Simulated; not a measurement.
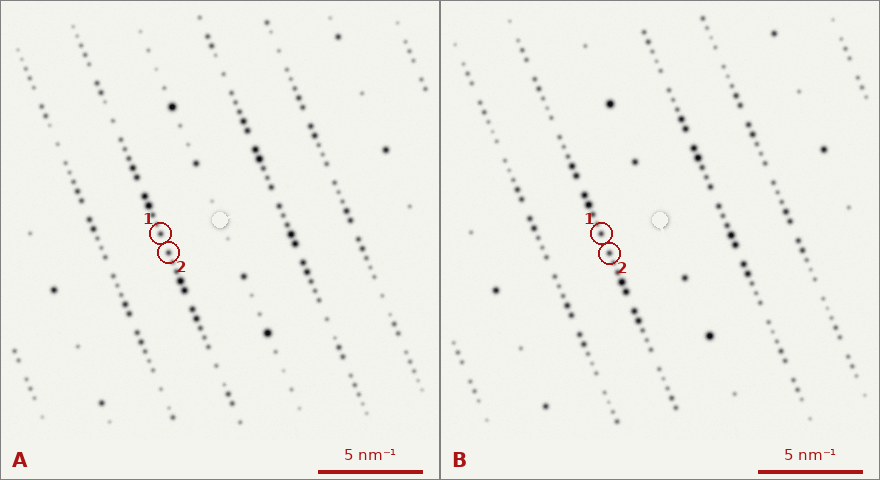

Kinematic electron diffraction patterns (200 kV, B = 0.5 Å², same scale) along [110] of the run's own cell, for the start and the end of one relaxation of NaCl with the program, DFT PBE, scalar-relativistic, plane waves, PAW. k mesh 9×9×2. The start is a generated model structure, and the relaxation ends in the nearest stationary point of its symmetry, not necessarily the ground state. Spot 1 is -1 1 -1 and spot 2 is -1 1 1 in both.

Start structure:

```yaml
crystal:
  lattice:
    - [4.02673, 0.00000, 0.00000]
    - [-2.01337, 3.48725, 0.00000]
    - [0.00000, 0.00000, 19.72690]
  atoms:
    - { symbol: Na, position: [0.00000, 0.00000, 0.00000] }
    - { symbol: Cl, position: [0.66667, 0.33333, 0.08333] }
    - { symbol: Na, position: [0.33333, 0.66667, 0.16667] }
    - { symbol: Cl, position: [0.00000, 0.00000, 0.25000] }
    - { symbol: Na, position: [0.66667, 0.33333, 0.33333] }
    - { symbol: Cl, position: [0.33333, 0.66667, 0.41667] }
    - { symbol: Na, position: [0.00000, 0.00000, 0.50000] }
    - { symbol: Cl, position: [0.33333, 0.66667, 0.58333] }
    - { symbol: Na, position: [0.66667, 0.33333, 0.66667] }
    - { symbol: Cl, position: [0.00000, 0.00000, 0.75000] }
    - { symbol: Na, position: [0.33333, 0.66667, 0.83333] }
    - { symbol: Cl, position: [0.66667, 0.33333, 0.91667] }
```

> Which pattern belongs to the start structure, and which to the relaxed one?

B is the start: its cell gives d(1) = 3.434 Å, d(2) = 3.434 Å and an angle of 20.0°. A is the relaxed structure, with d(1) = 3.406 Å (-0.8 %), d(2) = 3.406 Å (-0.8 %) and 19.3°.

> Name reflections whose intensity changes strongly on relaxation.

0 0 14, 0 0 10 come into sight; 1 -1 -9 goes from 5.4 to 9.9 % of the strongest spot.

> Summarise the relaxation behind the change.

The volume changed by +1.0 % to 23.31 Å³ an atom; with the mean shift removed, the atoms moved by up to 0.07 Å relative to the cell; the space group stayed P6_3/mmc (No. 194); the free energy fell by 7.2 meV an atom. Relaxed cell: a = 3.990 Å, b = 3.990 Å, c = 20.289 Å, α = 90.00°, β = 90.00°, γ = 120.00°.

Cost: the PBE cell relaxation behind this (12 atoms in its input) took 2 min (wall time) on one thread of Intel Xeon Platinum 8488C (Sapphire Rapids), with a peak memory of 0.7 GiB. The command was `dft run input.yaml --threads 1 --pin off --max-ram 2560MiB --backend cpu --events-out ev --progress --plain --runs-dir out`. The host was shared, so the time is rough. The program was a development build.
